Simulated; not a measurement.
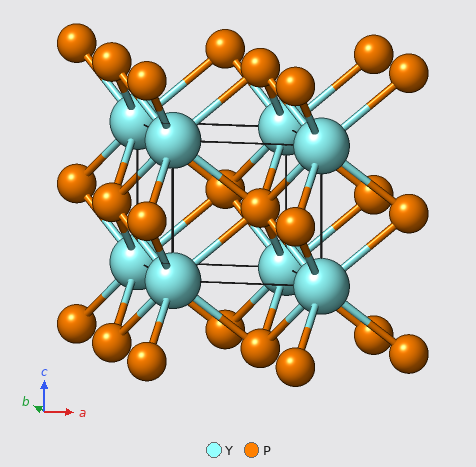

Ball-and-stick drawing of the structure, looking slightly off an axis. Thin lines show the conventional unit cell, with boundary atoms drawn in all their periodic places. Atoms just outside the outline that bond to atoms inside are added.

YP, tungsten carbide (WC) type, space group P-6m2 (No. 187), a = 3.908 Å, b = 3.908 Å, c = 3.561 Å, α = 90.00°, β = 90.00°, γ = 120.00°. Starting structure: a structure type filled with these elements by a generator (whether the compound takes this form wasn't checked). Earlier steps of the study, as a rule a relaxation of our own, may have changed the cell and positions, so they can lie some per cent off the listed ones. It went into a calculation with the program.

This one geometry was computed with an electronic-structure code (DFT, plane waves, PAW) at four levels of theory: PBEsol, r2SCAN, LDA and PBE with spin-orbit coupling.

### Which level gives the highest pressure at this volume, and what does that say about its equilibrium volume?

Highest: r2SCAN (0.3 GPa) and PBE with spin-orbit coupling (0.0 GPa), which points to the largest equilibrium volume. Lowest, with the smallest volume: LDA (-4.7 GPa). Levels within 0.5 GPa of each other can't be told apart.

### How does the band gap change with the level of theory?

All levels give a metal.

### Collect the results in a table.

| level | cutoff (eV) | k-mesh of the run's cell | gap (eV) | pressure (GPa) |
| --- | --- | --- | --- | --- |
| PBEsol | 420 | 10×10×10 | metal | -2.8 |
| r2SCAN | 500 | 10×10×10 | metal | 0.3 |
| LDA | 420 | 10×10×10 | metal | -4.7 |
| PBE with spin-orbit coupling | 420 | 10×10×10 | metal | 0.0 |

Gaps are taken on the k-mesh, the band path or extra points of each run.

Wall times with 2 atoms in the input: LDA single point, 2.7 s; PBEsol single point, 2.8 s; r2SCAN single point, 7.6 s; PBE single point with spin-orbit coupling, 15 s. They ran on 2 threads of Arm Neoverse V2. Launch command: `dft run input.yaml --threads 2 --pin off --max-ram 2662MiB --backend cpu --events-out ev --progress --plain --runs-dir out`. This isn't a like-for-like benchmark. The hosts were shared, and the program was a development build.
